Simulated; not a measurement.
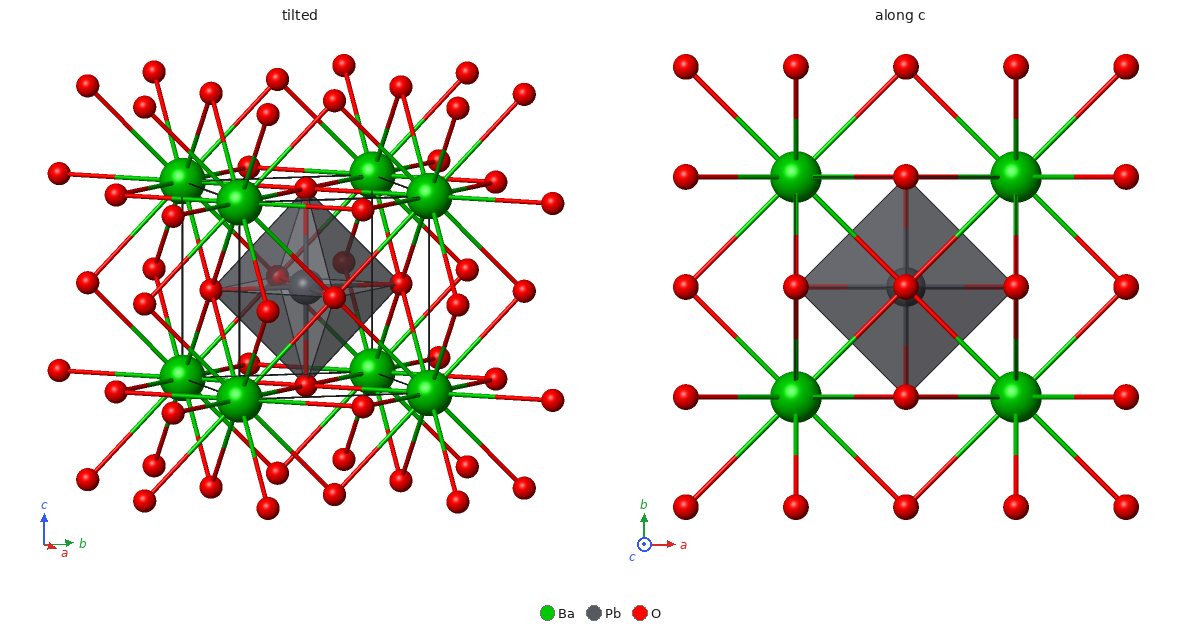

Polyhedral representation of a periodic structure, projected slightly off an axis and along the c axis. Lines trace the edges of the conventional unit cell. A few atoms beyond the faces are included.

BaPbO₃, space group Pm-3m (No. 221), a = 4.31 Å, b = 4.31 Å, c = 4.31 Å, α = 90.00°, β = 90.00°, γ = 90.00°.

The numbers come from DFT PBE+D3(BJ), scalar-relativistic, plane waves, PAW, using E_cut = 420 eV, k-points on an 8×8×8 grid, Fermi-Dirac smearing of 0.15 eV, no spin polarisation.

**What does the calculation say: metal or gapped?**

No gap: in this calculation bands cross the Fermi level.

**What is the pressure at this volume?**

The computed pressure is 0.6 GPa (compressed: it would expand).

The initial geometry was a structure type filled with these elements by a generator (whether the compound takes this form wasn't checked). Earlier steps of the study may have refined or changed the cell and positions. It was run through an electronic-structure code as a DFT input.

The PBE+D3(BJ) single point behind this (5 atoms in its input) took 4 s (wall time) on 2 threads of Arm Neoverse V2, with a peak memory of 0.39 GiB. The host was shared, so the time is rough. The program was a development build.
